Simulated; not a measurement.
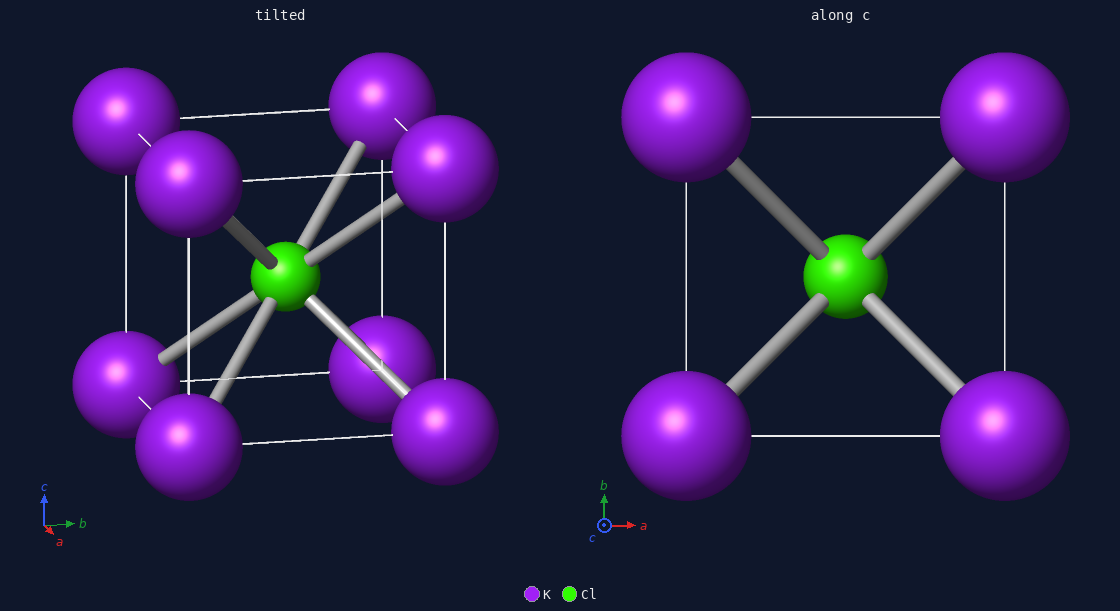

Ball-and-stick drawing of the structure, looking slightly off an axis and along the c axis. Atoms at the boundary of the conventional unit cell (the box) are drawn once for each face, edge or corner they touch.

KCl, space group P4/mmm (No. 123), a = 3.663 Å, b = 3.663 Å, c = 3.771 Å, α = 90.00°, β = 90.00°, γ = 90.00°. Origin of the cell: a structure type filled with these elements by a generator (whether the compound takes this form wasn't checked). The cell was then strained or its atoms displaced on purpose. It was run through an electronic-structure code as a DFT input.

This one geometry was computed with an electronic-structure code (DFT, plane waves, PAW) at three levels of theory: r2SCAN, HSE06 and PBE. It was relaxed with r2SCAN and then strained.

### How does the band gap change with the level of theory?

PBE: a gap of 5.24 eV, indirect; r2SCAN: a gap of 6.02 eV, indirect; HSE06: a gap of 6.59 eV, indirect.

### Collect the results in a table.

| level | cutoff (eV) | k-mesh of the run's cell | gap (eV) | pressure (GPa) |
| --- | --- | --- | --- | --- |
| r2SCAN | 500 | 8×8×8 | 6.02 | 1.5 |
| HSE06 | 420 | 6×6×6 | 6.59 | 2.2 |
| PBE | 420 | 8×8×8 | 5.24 | 2.6 |

Gaps are taken on the k-mesh, the band path or extra points of each run.

Wall time of the runs with 2 atoms in the input: PBE single point, 2.5 s; r2SCAN single point, 5.2 s; HSE06 single point, 2 min. They ran on 4 threads (processor not recorded). Launch command: `dft run input.yaml --threads 4 --pin off --max-ram 3686MiB --backend cpu --events-out ev --progress --plain --runs-dir out`. The times give a sense of scale, and aren't a controlled comparison. The program was a development build.
